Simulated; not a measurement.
**Al5Cu4: density-of-states calculation**

System: Al5Cu4 (P1, 18 atoms in the cell).
Method: DFT r2SCAN, scalar-relativistic, plane waves, PAW, no spin polarisation.

The structure was built on a prototype by a generator; it need not be a known phase. It belongs to a series of runs on one base structure; here: 2 of 10 Cu atoms taken out at random, relaxed. Figures and captions count atoms from 1; the log counts them from 0 in places.

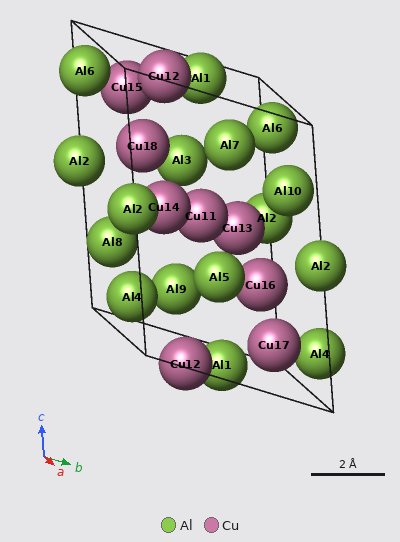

Fig. 1: The structure as given in the input (spheres-only view of the cell of the calculation, seen slightly off an axis; atoms are numbered from 1 in the order of the input).

The input:
```yaml
crystal:
  lattice:
    - [-1.927817, -5.739101, 0.048771]
    - [-2.073664, 1.998647, 5.489303]
    - [-4.218411, 3.889753, -5.575436]
  atoms:
    - { symbol: Al, position: [0.4724296044, 0.5547183412, 0.9881297104] }
    - { symbol: Al, position: [0.0010132358, 0.9884247312, 0.5086873528] }
    - { symbol: Al, position: [0.1747199591, 0.499357195, 0.6409989149] }
    - { symbol: Al, position: [0.7202657203, 0.0248998859, 0.1636291111] }
    - { symbol: Al, position: [0.8050118652, 0.4847057384, 0.3373906427] }
    - { symbol: Al, position: [0.3072028503, 0.9705179073, 0.8706263897] }
    - { symbol: Al, position: [0.8451916746, 0.5832232638, 0.823246563] }
    - { symbol: Al, position: [0.3026175714, 0.0530595405, 0.2906145906] }
    - { symbol: Al, position: [0.1877954972, 0.4140722384, 0.1787136634] }
    - { symbol: Al, position: [0.6870899878, 0.9279995355, 0.7067606476] }
    - { symbol: Cu, position: [0.5007335449, 0.4949824063, 0.5023833803] }
    - { symbol: Cu, position: [0.7468300338, 0.2820506608, 0.986023604] }
    - { symbol: Cu, position: [0.2534540456, 0.7570263693, 0.4699591816] }
    - { symbol: Cu, position: [0.7430681083, 0.2279719343, 0.5184456347] }
    - { symbol: Cu, position: [0.0662119567, 0.2605820131, 0.8300908567] }
    - { symbol: Cu, position: [0.5647524168, 0.7745308767, 0.3279540985] }
    - { symbol: Cu, position: [0.9263503052, 0.7235931273, 0.1672903973] }
    - { symbol: Cu, position: [0.4323733484, 0.2229323263, 0.6801799322] }
basis:
  ecutwfc: 500
kpoints:
  mp_grid: { grid: [4, 5, 5] }
hamiltonian:
  xc: r2scan
scf:
  occupations: { method: gaussian, width: 0.1 }
  n_extra_bands: 9
output:
  forces: true
  stress: true
  eigenvalues: true
  populations: true
  dos:
    method: { smearing: { sigma: 0.1, scheme: gaussian } }
    projected: true
    de: 0.02
```

Machine: 4 threads of Intel Xeon (Sapphire Rapids), 176 GiB of memory available, shared host.

Run as:
```bash
dft run input.yaml --threads 4 --pin off --max-ram 9216MiB --backend cpu --events-out ev --progress --plain --runs-dir out
```

The program's output:
```
scf.n_extra_bands = 9 over 91 filled bands (N_el = 182.0): the run solves 100 bands
Engine: dft, x86_64-unknown-linux-gnu
Pseudopotentials: kind: paw
Pseudopotential: Al, paw, valence charge 3, recommended cutoff 500 eV (meta_gga), Al.paw
Pseudopotential: Cu, paw, valence charge 19, recommended cutoff 500 eV (meta_gga), Cu.paw
Functional definition: r2SCAN
  parameter k0 = 0.174
  parameter k1 = 0.065
  parameter a1 = 4.9479
  exchange = r2scan_x(k0 = k0, k1 = k1, a1 = a1)
  correlation = r2scan_c
Crystal: 18 atoms, lattice volume = 261.911 Å³
Basis set: ecut = 500 eV, 6631 PW (Γ), exchange–correlation on 180×192×240 points (64 copies of the dense FFT grid, shifted against one another)
Bands: 100, of which v1, the nominal top of the filled ones, is band 91 counted from 1 (90 counted from 0)
Symmetry: 1 space group operations
Space group: P1 (ITA 1), of the structure as read, at distance tolerance 6.4e-5 Å
k-points: 51 of 100 (time reversal used)
Non-local potential: Al, projectors of the file, l = 0: 2, l = 1: 2, l = 2: 1
Non-local potential: Cu, projectors of the file, l = 0: 3, l = 1: 2, l = 2: 3, l = 3: 1
PAW form: soft (Blöchl's): semilocal exchange-correlation on the pseudo side does not see the compensation charge
PAW frozen core: Al, regenerated for the run's functional (the file was generated under x = pbe(κ = 0.804, μ = 0.2195149727645171), c = pbe(β = 0.06672455060314922))
PAW frozen core: Cu, regenerated for the run's functional (the file was generated under x = pbe(κ = 0.804, μ = 0.2195149727645171), c = pbe(β = 0.06672455060314922))
PAW one-centre angular grid: Al, 302 points (default); XC on 160 Gauss nodes
PAW one-centre angular grid: Cu, 590 points (default); XC on 160 Gauss nodes
Initial density: superposition of atomic densities (neutral atoms: chi_scale 0, normalization atom), corrected by the library's trained network
Initial wavefunctions: pseudopotential atomic-orbital guess
Functional: x = r2scan, c = r2scan; τ floored in thin density (d = 2e-4 eV/Å³)
SCF iter   1: F=—  HF=-58456.305739 eV  |F-HF|=—  |Δ(HF+E_count)|=         —  Δρ=2.81e-2  dr2=1.48e0  dr2_τ=5.32e-2  ethr=1.77e-3  ⟨swp⟩=6.4  Hψ=21499  notcnv=0  defer=4
preconditioner: auto → Kerker (q_TF=auto, 2.568 Å⁻¹)  [metal: Δε(μ)=0.022 eV  Ē_g=6.339 eV  σ=0.100 eV  W_gap=0.12  n_scr=82 (ndim 8)  ℏωp=24.9 eV  f_vac=0.000  D(μ)=4.23/eV (n_scr^D=24)]
SCF iter   2: F=—  HF=-58456.396043 eV  |F-HF|=—  |Δ(HF+E_count)|=   9.03e-2  Δρ=1.82e-2  dr2=4.31e-1  dr2_τ=8.36e-3  ethr=8.13e-4  ⟨swp⟩=2.0  Hψ=9200  notcnv=0  defer=120
SCF iter   3: F=—  HF=-58456.232243 eV  |F-HF|=—  |Δ(HF+E_count)|=   1.64e-1  Δρ=5.68e-3  dr2=1.09e-1  dr2_τ=2.74e-4  ethr=2.37e-4  ⟨swp⟩=2.0  Hψ=8091  notcnv=0  defer=120
SCF iter   4: F=—  HF=-58456.210022 eV  |F-HF|=—  |Δ(HF+E_count)|=   2.22e-2  Δρ=1.66e-3  dr2=7.64e-3  dr2_τ=5.23e-5  ethr=6.00e-5  ⟨swp⟩=1.1  Hψ=6529  notcnv=0  defer=120
SCF iter   5: F=—  HF=-58456.214404 eV  |F-HF|=—  |Δ(HF+E_count)|=   4.38e-3  Δρ=3.40e-3  dr2=2.03e-2  dr2_τ=1.02e-4  ethr=4.20e-6  ⟨swp⟩=2.0  Hψ=9579  notcnv=0  defer=120
SCF iter   6: F=—  HF=-58456.210937 eV  |F-HF|=—  |Δ(HF+E_count)|=   3.47e-3  Δρ=4.89e-4  dr2=1.02e-3  dr2_τ=7.23e-6  ethr=4.20e-6  ⟨swp⟩=2.0  Hψ=9390  notcnv=0  defer=120
SCF iter   7: F=—  HF=-58456.210846 eV  |F-HF|=—  |Δ(HF+E_count)|=   9.07e-5  Δρ=4.65e-4  dr2=4.35e-4  dr2_τ=1.51e-6  ethr=5.61e-7  ⟨swp⟩=2.0  Hψ=7994  notcnv=0  defer=120
SCF iter   8: F=—  HF=-58456.210841 eV  |F-HF|=—  |Δ(HF+E_count)|=   5.59e-6  Δρ=4.03e-4  dr2=3.02e-4  dr2_τ=1.26e-6  ethr=2.39e-7  ⟨swp⟩=2.0  Hψ=9320  notcnv=0  defer=120
SCF iter   9: F=—  HF=-58456.210800 eV  |F-HF|=—  |Δ(HF+E_count)|=   4.03e-5  Δρ=5.86e-5  dr2=1.15e-5  dr2_τ=6.48e-8  ethr=1.66e-7  ⟨swp⟩=2.0  Hψ=7352  notcnv=0  defer=120
SCF iter  10: F=—  HF=-58456.210815 eV  |F-HF|=—  |Δ(HF+E_count)|=   1.42e-5  Δρ=5.66e-5  dr2=6.21e-6  dr2_τ=2.83e-8  ethr=6.34e-9  ⟨swp⟩=2.0  Hψ=7997  notcnv=0  defer=120
SCF iter  11: F=—  HF=-58456.210814 eV  |F-HF|=—  |Δ(HF+E_count)|=   2.97e-7  Δρ=3.87e-5  dr2=2.96e-6  dr2_τ=1.51e-8  ethr=3.41e-9  ⟨swp⟩=2.0  Hψ=9318  notcnv=0  defer=120
SCF iter  12: F=—  HF=-58456.210814 eV  |F-HF|=—  |Δ(HF+E_count)|=   5.07e-8  Δρ=1.84e-5  dr2=7.79e-7  dr2_τ=4.98e-9  ethr=1.63e-9  ⟨swp⟩=2.0  Hψ=7645  notcnv=0  defer=120
SCF iter  13: F=—  HF=-58456.210814 eV  |F-HF|=—  |Δ(HF+E_count)|=   1.30e-9  Δρ=6.97e-6  dr2=1.34e-7  dr2_τ=1.38e-9  ethr=4.28e-10  ⟨swp⟩=2.0  Hψ=7659  notcnv=0  defer=120
SCF iter  14: F=-58456.210814 eV  HF=-58456.210814 eV  |F-HF|=1.67e-8  |Δ(HF+E_count)|=   5.58e-8  Δρ=3.26e-6  dr2=2.74e-8  dr2_τ=1.62e-10  ethr=5.49e-11  ⟨swp⟩=9.4  Hψ=22408  notcnv=0
SCF 1 converged in 14 iterations: F = -58456.210814 eV  dr2 = 2.74e-8
  greatest PAW one-centre occupation: 1.000 electrons in one spin orbital (limit 2), on the Cu atom at site 17 (counted from 0), in its partial waves of l = 0
```

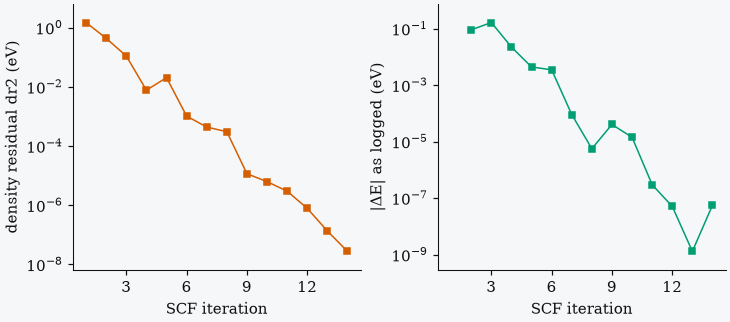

Fig. 2: Convergence of the self-consistent field: density residual dr2 and size of the energy change against the SCF iteration. The residual comes down, with one marked jump up, by a factor of about 2.5, at step 5.

```
SCF converged after 14 iterations
Free energy (F): -58456.210814 eV
Harris-Foulkes:  -58456.210814 eV  (|F-HF|=1.67e-8)
Internal energy: -58456.188284 eV  (E = F + TS)
E sigma→0 (E₀):  -58456.199549 eV
Entropy (-TS):   -0.022530 eV (-1.252 meV/atom)
Fermi energy:    11.014818 eV
--- Per-component energies (eV) ---
  E_band       = -3903.502808
  E_kinetic    = 2631.165725
  E_local      = -49357.056457  (includes V_loc(G=0)·N_el)
  E_nonlocal   = 3220.589619
  E_hartree    = 22370.749761
  E_xc         = -1044.999512
  E_vxc        = -1324.323226  (∫ρ·V_xc dr)
  E_paw        = -18123.669116  (= ΣΔE_a)
  E_vpaw       = -3903.331689  (= ΣTr[D̂ρ^β])
  E_aug_tail   = 0.001162  (compensation charges beyond the density's cutoff)
  E_vtau       = 87.938178  (kinetic-family band-sum trace: ∫τ·v_τ [+ j·A + Jᵃ·Aᵃ] dr)
  E_ewald      = -18149.959521
  E_core_change = -3.009944  (= ΣΔE_core)
  E_smearing   = -0.022530  (= −TS)
  E_closure    = 0.000000  (closes the sum)
  Σ components = -58456.210814   (vs F -58456.210814, Δ=0.00e0)
--- Forces (eV/Å), atoms counted from 1 ---
  atom   1  Al    -0.00580149    -0.13864259    -0.15354771
  atom   2  Al    -0.00619271     0.01285083     0.00330797
  atom   3  Al     0.01468405    -0.08890440    -0.02876620
  atom   4  Al    -0.04708542    -0.11590309    -0.00287876
  atom   5  Al     0.04745265     0.11386135    -0.01542769
  atom   6  Al     0.02145714     0.12824518     0.17243985
  atom   7  Al     0.05899496     0.06788191    -0.02757931
  atom   8  Al    -0.07702065     0.01347198     0.02634726
  atom   9  Al     0.09443961    -0.06104752     0.02541160
  atom  10  Al     0.01998945    -0.05745994    -0.00778235
  atom  11  Cu     0.03316183     0.01130608    -0.01541253
  atom  12  Cu    -0.10068788    -0.00009625    -0.01059062
  atom  13  Cu    -0.13808311     0.03578716    -0.00325493
  atom  14  Cu     0.09238503    -0.02064408     0.04854121
  atom  15  Cu    -0.03591743     0.01039235    -0.01196632
  atom  16  Cu    -0.04475014    -0.02672528     0.00594868
  atom  17  Cu     0.02522172     0.07227078     0.01238524
  atom  18  Cu     0.04773635     0.04335811    -0.01717991
  max |Σ_I F_I| component: 1.60e-5 eV/Å
--- Stress (GPa, compression-positive) ---
       -2.437549       1.905490      -0.488744
        1.905490       1.481148       2.136981
       -0.488745       2.136981       0.668820
  P = ⅓ Tr σ = -0.0959 GPa (-0.959 kbar)
--- Band table (eV; the first three rows and the last of 51) ---
  k-point 0: bands = ["-106.6097", "-106.5949", "-106.5898", "-106.5641", "-106.5576", "-106.4873", "-106.3377", "-106.3309", "-62.4672", "-62.4360", "-62.4142", "-62.4126", "-62.4085", "-62.4037", "-62.4003", "-62.3874", "-62.3812", "-62.3755", "-62.3690", "-62.3633", "-62.3497", "-62.3446", "-62.3307", "-62.3154", "-62.3008", "-62.2513", "-62.1730", "-62.1708", "-62.1575", "-62.1347", "-62.1161", "-62.0923", "-0.2764", "2.6085", "2.8573", "4.0885", "4.1398", "4.3141", "4.3428", "4.4368", "4.6046", "4.7158", "5.0701", "5.4082", "5.4804", "5.7690", "6.0717", "6.2009", "6.2272", "6.2468", "6.3071", "6.3509", "6.3985", "6.4236", "6.5014", "6.5643", "6.6011", "6.6622", "6.7016", "6.7753", "6.8350", "6.8723", "6.9393", "6.9926", "7.0302", "7.0893", "7.1169", "7.1669", "7.2275", "7.2434", "7.3079", "7.3324", "7.4122", "7.4337", "7.5005", "7.6286", "7.6947", "7.7190", "7.7655", "7.8612", "7.9142", "8.1843", "8.2875", "8.5239", "8.7063", "9.2218", "9.5256", "10.1322", "10.4981", "10.5703", "10.8398", "11.5899", "12.0591", "12.2029", "12.2921", "12.5282", "12.5611", "12.9333", "13.0185", "13.1691"]
  k-point 1: bands = ["-106.6097", "-106.5949", "-106.5898", "-106.5641", "-106.5576", "-106.4873", "-106.3377", "-106.3309", "-62.4672", "-62.4360", "-62.4142", "-62.4126", "-62.4085", "-62.4036", "-62.4003", "-62.3874", "-62.3811", "-62.3755", "-62.3690", "-62.3633", "-62.3497", "-62.3446", "-62.3307", "-62.3154", "-62.3008", "-62.2513", "-62.1730", "-62.1708", "-62.1575", "-62.1347", "-62.1161", "-62.0923", "-0.1588", "1.7187", "3.7793", "3.8697", "3.9778", "4.1166", "4.2645", "4.7916", "4.8717", "5.0476", "5.2372", "5.4246", "5.5153", "5.8043", "6.0524", "6.1551", "6.2065", "6.2235", "6.2817", "6.3235", "6.3746", "6.4135", "6.4771", "6.5232", "6.5971", "6.6262", "6.7103", "6.7664", "6.8138", "6.8673", "6.9125", "6.9706", "7.0329", "7.1211", "7.1350", "7.1693", "7.2388", "7.2536", "7.3033", "7.3513", "7.4323", "7.4493", "7.5421", "7.6361", "7.7098", "7.7238", "7.7680", "7.9101", "8.0359", "8.2184", "8.3208", "8.5426", "8.7196", "9.1512", "9.5757", "9.7073", "9.8704", "10.0845", "10.2170", "10.7892", "10.9869", "12.1338", "12.5122", "12.6240", "12.7378", "13.3906", "13.6147", "13.9089"]
  k-point 2: bands = ["-106.6097", "-106.5949", "-106.5898", "-106.5641", "-106.5576", "-106.4873", "-106.3377", "-106.3309", "-62.4672", "-62.4360", "-62.4142", "-62.4126", "-62.4085", "-62.4036", "-62.4003", "-62.3874", "-62.3811", "-62.3755", "-62.3690", "-62.3633", "-62.3497", "-62.3446", "-62.3307", "-62.3154", "-62.3008", "-62.2513", "-62.1730", "-62.1708", "-62.1575", "-62.1347", "-62.1161", "-62.0923", "0.1627", "0.9410", "3.6568", "3.7335", "3.9403", "4.1310", "4.8906", "5.1329", "5.2271", "5.3851", "5.4963", "5.5930", "5.6426", "5.8141", "5.9745", "5.9818", "6.1174", "6.1421", "6.2436", "6.2730", "6.3536", "6.3869", "6.4376", "6.4493", "6.5493", "6.6269", "6.6689", "6.7066", "6.7639", "6.8299", "6.9016", "7.0032", "7.0471", "7.0889", "7.1507", "7.2107", "7.2711", "7.2961", "7.3297", "7.3710", "7.4705", "7.4863", "7.5607", "7.6169", "7.7144", "7.7524", "7.9757", "8.1653", "8.2287", "8.3661", "8.4498", "8.6388", "8.8320", "8.8824", "8.9544", "9.1460", "9.2024", "9.3437", "9.6504", "9.8444", "10.3430", "11.3298", "12.7877", "13.1785", "13.6405", "13.8337", "14.8580", "15.2424"]
  k-point 50: bands = ["-106.6097", "-106.5949", "-106.5898", "-106.5641", "-106.5576", "-106.4873", "-106.3377", "-106.3309", "-62.4672", "-62.4360", "-62.4143", "-62.4125", "-62.4085", "-62.4034", "-62.4004", "-62.3871", "-62.3814", "-62.3755", "-62.3694", "-62.3632", "-62.3497", "-62.3444", "-62.3306", "-62.3155", "-62.3008", "-62.2513", "-62.1730", "-62.1708", "-62.1575", "-62.1347", "-62.1162", "-62.0923", "1.3002", "1.8858", "1.9262", "2.8288", "3.1603", "3.6100", "3.7185", "4.1779", "5.1682", "5.2624", "5.3755", "5.6788", "5.8543", "6.0204", "6.0900", "6.1590", "6.2352", "6.2923", "6.3435", "6.4301", "6.4748", "6.4921", "6.5106", "6.5577", "6.6180", "6.6790", "6.7214", "6.8296", "6.8797", "6.9073", "6.9666", "7.0193", "7.1008", "7.1374", "7.1777", "7.2305", "7.2539", "7.3318", "7.3756", "7.4028", "7.4243", "7.4946", "7.4976", "7.6004", "7.6354", "7.6831", "7.7198", "7.8536", "7.9219", "8.1855", "8.3042", "8.8744", "9.0736", "9.6504", "10.0422", "10.5792", "10.9406", "11.2772", "11.5997", "11.8076", "12.1515", "12.5751", "12.8050", "12.8912", "12.9973", "13.0694", "13.3475", "13.4895"]
--- Löwdin populations: 18 sites ---
  site symbol       q [e]
     0     Al      3.2990
     1     Al      3.4563
     2     Al      3.4052
     3     Al      3.2913
     4     Al      3.3934
     5     Al      3.1455
     6     Al      3.3720
     7     Al      3.4389
     8     Al      3.4317
     9     Al      3.4972
    10     Cu     18.3891
    11     Cu     18.3701
    12     Cu     18.3774
    13     Cu     18.3588
    14     Cu     18.3558
    15     Cu     18.3667
    16     Cu     18.3611
    17     Cu     18.3811
  spilling = 0.007195 (of n_electrons = 182.000000)
```

File populations.tsv:
```
# site	symbol	l	j	q
# orbitals = lowdin
# n_electrons = 182.000000
# spilling = 0.007195
0	Al	0_3S	-	0.938210
0	Al	1_3P	-	2.360770
1	Al	0_3S	-	0.965871
1	Al	1_3P	-	2.490439
2	Al	0_3S	-	0.938408
2	Al	1_3P	-	2.466784
3	Al	0_3S	-	0.929382
3	Al	1_3P	-	2.361931
4	Al	0_3S	-	0.970107
4	Al	1_3P	-	2.423272
5	Al	0_3S	-	0.980514
5	Al	1_3P	-	2.164949
6	Al	0_3S	-	1.050693
6	Al	1_3P	-	2.321307
7	Al	0_3S	-	1.058868
7	Al	1_3P	-	2.380051
8	Al	0_3S	-	1.026362
8	Al	1_3P	-	2.405331
9	Al	0_3S	-	1.053857
9	Al	1_3P	-	2.443296
10	Cu	0_3S	-	1.987055
10	Cu	0_4S	-	0.683167
10	Cu	1_3P	-	5.996718
10	Cu	2_3D	-	9.722193
11	Cu	0_3S	-	1.985777
11	Cu	0_4S	-	0.673430
11	Cu	1_3P	-	5.996587
11	Cu	2_3D	-	9.714347
12	Cu	0_3S	-	1.984975
12	Cu	0_4S	-	0.678008
12	Cu	1_3P	-	5.996275
12	Cu	2_3D	-	9.718159
13	Cu	0_3S	-	1.985637
13	Cu	0_4S	-	0.662749
13	Cu	1_3P	-	5.996585
13	Cu	2_3D	-	9.713865
14	Cu	0_3S	-	1.984710
14	Cu	0_4S	-	0.661545
14	Cu	1_3P	-	5.996242
14	Cu	2_3D	-	9.713264
15	Cu	0_3S	-	1.985614
15	Cu	0_4S	-	0.669984
15	Cu	1_3P	-	5.996608
15	Cu	2_3D	-	9.714512
16	Cu	0_3S	-	1.984420
16	Cu	0_4S	-	0.663964
16	Cu	1_3P	-	5.996032
16	Cu	2_3D	-	9.716697
17	Cu	0_3S	-	1.987636
17	Cu	0_4S	-	0.674979
17	Cu	1_3P	-	5.996970
17	Cu	2_3D	-	9.721491
```

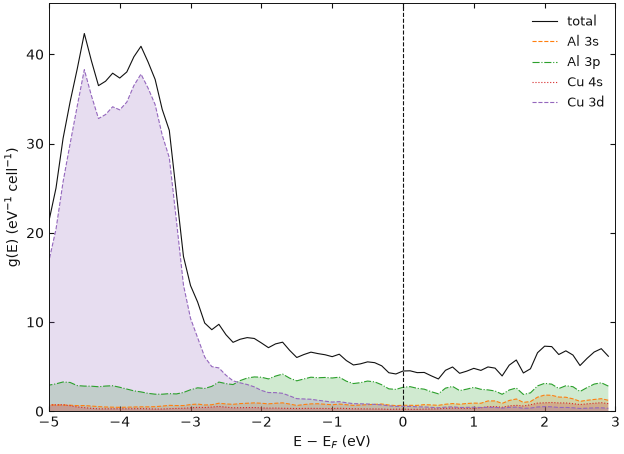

Fig. 3: Density of states (projected on Löwdin-orthogonalised atomic shells), with energies from the Fermi level. There are states at the Fermi level: a metal at this level of theory.

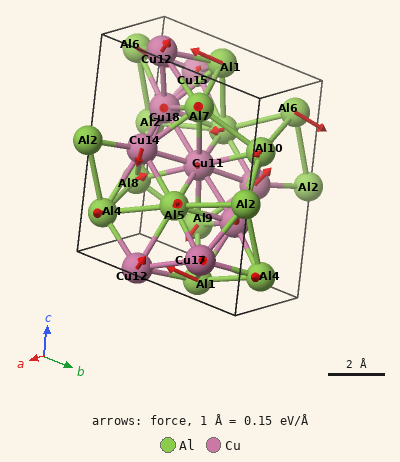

Fig. 4: Forces on the atoms as red arrows (ball-and-stick view of the cell of the calculation, seen slightly off an axis; atoms are numbered from 1 in the order of the input); the smallest are left out. The largest act on Al6 (0.22 eV/Å); Al1 (0.21 eV/Å); Cu13 (0.14 eV/Å); Al4, Al5 (0.13 eV/Å), among others. The geometry is not a stationary point of this energy.

Key numbers:

- outcome: converged
- space group (tolerance 0.01 Å): P1 (1)
- electrons treated: 182
- free energy: −58456.2108 eV
- Fermi energy: 11.015 eV
- gap on the k-point mesh: none (metallic)
- pressure: −0.10 GPa
- largest force (length of the vector): 0.216 eV/Å
- wall time: 2.1 min (CPU time 7.9 min)
- peak memory: 2.1 GiB
